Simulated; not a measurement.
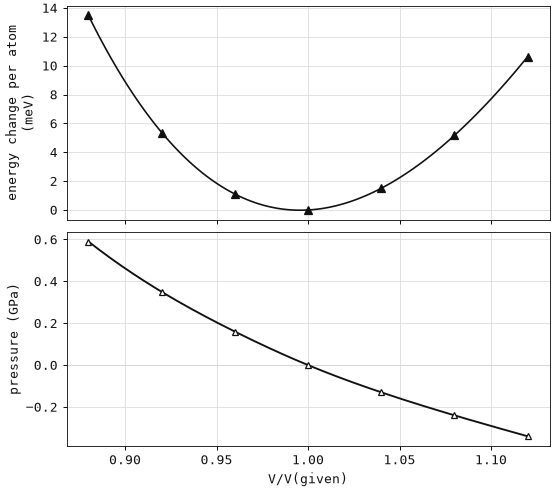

The picture above shows the energy change per atom and pressure against V/V(given) for K, space group P6_3/mmc (No. 194).

Cell as given: a = 4.655 Å, b = 4.655 Å, c = 7.602 Å, α = 90.00°, β = 90.00°, γ = 120.00°; 2 atoms.

Computed with an electronic-structure code: plane-wave DFT, scalar-relativistic PAW made under PBE with cores redone for the functional, no dispersion; the given relaxed cell is scaled uniformly, energy at zero smearing counts from the unscaled cell, pressure at the given Fermi-Dirac smearing is positive in compression. Level: PBEsol, no spin polarisation.

wave cutoff 420 eV; smearing width 0.1 eV; k mesh 9×9×5.

V(given) is 71.32 Å³/atom.

Give the values behind the plot as a table.

| V/V(given) | energy change per atom (meV) | pressure (GPa) |
| --- | --- | --- |
| 0.88 | 13.48 | 0.59 |
| 0.92 | 5.37 | 0.35 |
| 0.96 | 1.11 | 0.16 |
| 1.00 | 0.00 | 0.00 |
| 1.04 | 1.50 | −0.13 |
| 1.08 | 5.17 | −0.24 |
| 1.12 | 10.62 | −0.34 |

Cost: 7 timed runs behind this (PBEsol equation of state; inputs of 2 atoms) needed 1.6 to 2.7 s of wall time each (median 1.8 s), on 2 threads of Arm Neoverse V1. The hosts were shared, so the times are rough. The program was a development build.
